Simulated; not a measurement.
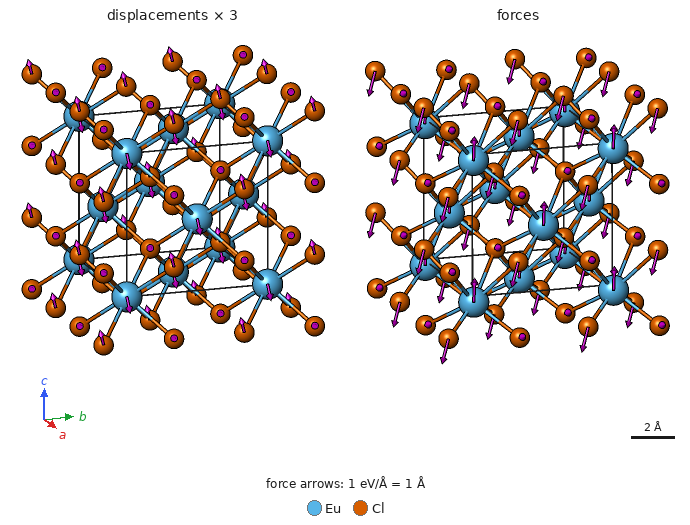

Left: crystalline EuCl2 (built on the fluorite type), with purple arrows for the displacements applied to it (without the part that the change of the cell carries along). Right: the displaced structure with the computed forces. Besides, the cell is strained by +0.5 % roughly along [3 1 1], −0.6 % roughly along [0 1 −1], −1.5 % along [1 −2 −3] (volume −1.6 %). The picture is a ball-and-stick view of the conventional cell (4 times the calculation's cell), seen slightly off an axis. Lengths and directions refer to the drawn axes.

Theory: DFT PBE+U, scalar-relativistic, plane waves, PAW. Set-up: plane-wave cutoff 420 eV; k-point mesh 6 × 6 × 6; occupations gaussian; smearing width 0.05 eV; U Eu 6.0 eV; collinear spin.

How do the forces relate to the distortion?

Answer. Atoms are displaced by up to 0.30 Å (root mean square over those that move 0.25 Å) relative to the cell: Eu 0.30 Å along [1 0 −1]. No relaxation follows. Among the bonded contacts that change: Cl–Eu 3.040 → 2.644 to 3.482 Å. The space group (tolerance 0.01 Å) goes from Fm-3m (No. 225) to P1 (No. 1). It costs 124 meV per atom. Pressure: 0.0 GPa before, 3.4 GPa after. The principal stresses (compression positive) are 5.8 GPa along [3 −3 −2], 3.7 GPa roughly along [0 1 −1], 0.6 GPa along [2 1 1]. The largest force is 1.4 eV/Å, on the Eu atom, along [−2 1 2]. The forces mostly point back along the displacements (cosine −0.90). The absolute magnetisation stays at 7.09 μB per cell. The gap on the k-mesh goes from 3.84 to 3.70 eV.

Of two timed runs behind this (PBE+U single point; inputs of 3 atoms), the shorter took 5.1 s of wall time and the longer 44 s, on 2 threads of Intel Xeon Platinum 8259CL (Skylake/Cascade Lake). Launch command: `dft run input.yaml --threads 2 --pin off --max-ram 2662MiB --backend cpu --events-out ev --progress --plain --runs-dir out`. The hosts were shared, and the program was a development build.
